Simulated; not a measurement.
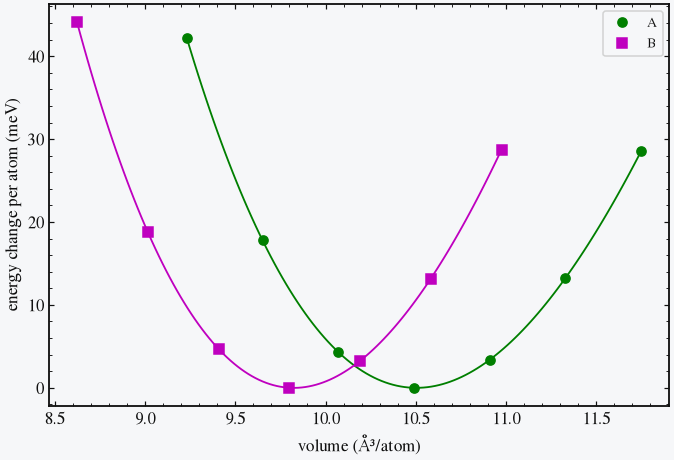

The figure compares two calculations of the energy against volume, each curve from its own zero. The first is for Be, space group Pm-3m (No. 221).

The cell holds 1 atom.

Method: plane-wave DFT, scalar-relativistic PAW made under PBE with cores redone for the functional, no dispersion; the given relaxed cell is scaled uniformly, energy at zero smearing counts from the unscaled cell, pressure at the given Fermi-Dirac smearing is positive in compression. Level: LDA, no spin polarisation.

wave cutoff 420 eV; smearing width 0.1 eV; k mesh 16×16×16.

In the second, the level changes from LDA to revPBE, each curve being scaled from that level's own relaxed cell.

Which of A and B is the second calculation, and what did the change do?

A. The equilibrium volume rises from 9.82 to 10.50 Å³/atom (+6.9 %) and the bulk modulus falls from 80.1 to 73.0 GPa (−8.9 %). As usual, the local density approximation binds more tightly than this gradient-corrected functional.

V0 and the bulk modulus come from third-order Birch–Murnaghan fits.

Cost: 14 timed runs behind this needed 0.25 to 0.52 s of wall time each (median 0.36 s), on 2 threads of AMD EPYC 9R45 (Zen 5) or Intel Xeon Platinum 8488C (Sapphire Rapids). The hosts were shared, so the times are rough. The program was a development build.
